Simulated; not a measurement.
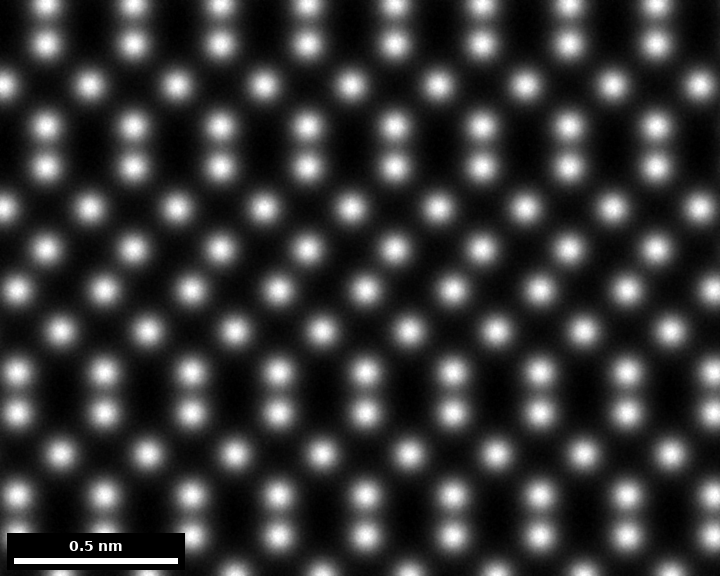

Integrated-DPC-like image of Rh (P6/mmm, No. 191) along [100]. Simulated as the projected potential of neutral atoms (B = 0.5 Å²) blurred by a 0.50 Å probe, the thin-sample limit of integrated differential phase contrast. Shot noise was added.

One planar defect was built into the perfect crystal by geometry alone, without relaxation. Host structure: the end point of a relaxation with DFT, PBE, plane waves (420 eV) with PAW, scalar-relativistic; the starting structure was generated, so it need not be a known form of this composition.

Question: Where does the periodic pattern break, and how?

Answer: A planar fault (a stacking fault) runs horizontally about 8 Å below the top edge. The part above it is shifted along the boundary by 1/3 of the 2.66 Å repeat of the rows (0.9 Å to the right, the same as 1.8 Å to the left); both parts keep the same orientation.

Timing: the PBE relaxation behind this (3 atoms in its input) took 43 s on one thread (processor not recorded). The program was a development build.
